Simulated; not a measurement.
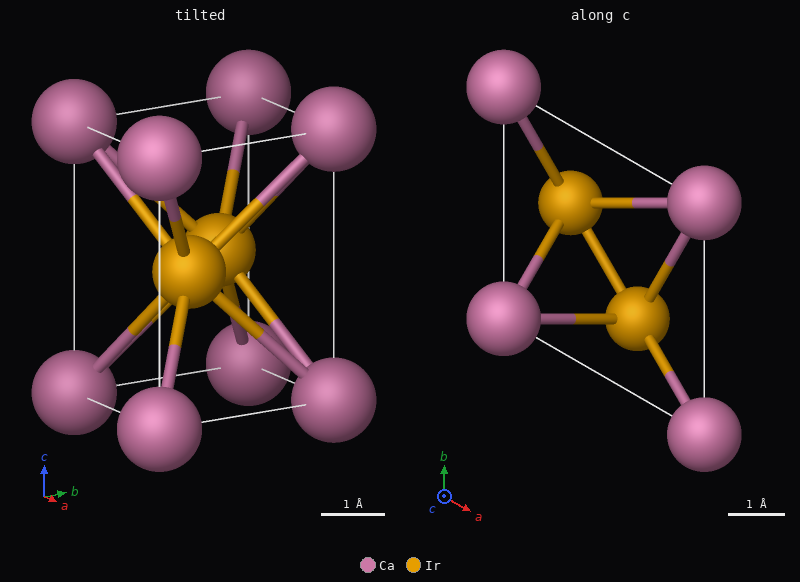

A ball-and-stick rendering, viewed slightly off an axis and along the c axis. Lines trace the edges of the conventional unit cell. Cell: a = 4.20 Å, b = 4.20 Å, c = 4.35 Å, α = 90.00°, β = 90.00°, γ = 120.00°.

The initial geometry was a structure type filled with these elements by a generator (whether the compound takes this form wasn't checked). Earlier steps of the study may have refined or changed the cell and positions. An electronic-structure calculation with the program was run on it.

In words:

Answer. The formula is CaIr2. The structure has P6/mmm (No. 191) symmetry and a primitive hexagonal lattice. In terms of structure types, this is AlB₂ type. One cell contains 1 Ca, 2 Ir, 3 atoms in all. Ca is coordinated by twelve Ir at about 3.3 Å. Ir bonds to six Ca and three Ir (about 3.3 Å to Ca, 2.4 Å to Ir). The bonds build a three-dimensional framework.

Results below were computed with DFT PBE, scalar-relativistic, plane waves, PAW; the settings were wavefunction cutoff 420 eV, Brillouin-zone sampling on a 12×12×10 mesh, Gaussian smearing of 0.1 eV, no spin polarisation.

Metal or not?

Answer. A metal: bands cross the Fermi level.

Give the Bader charge of each element.

Answer. Ca +1.42 e; Ir -0.71 e.

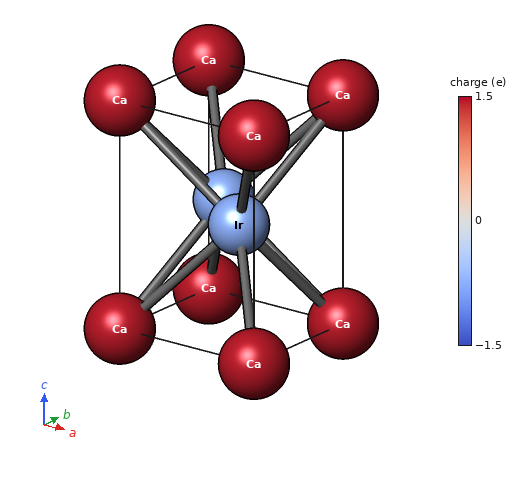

The atoms coloured by those charges. The run's cell of 3 atoms is drawn.

Does this geometry sit at a stationary point of the energy?

Answer. Yes. All forces vanish to within 0.01 eV/Å. The pressure is 0.0 GPa, close to zero.

Run time: the PBE single point behind this (3 atoms in its input) took 37 s (wall time) on one thread of Arm Neoverse V2, with a peak memory of 0.48 GiB. The command was `dft run input.yaml --threads 1 --pin off --max-ram 2560MiB --backend cpu --events-out ev --progress --plain --runs-dir out`. The host was shared, and the program was a development build.
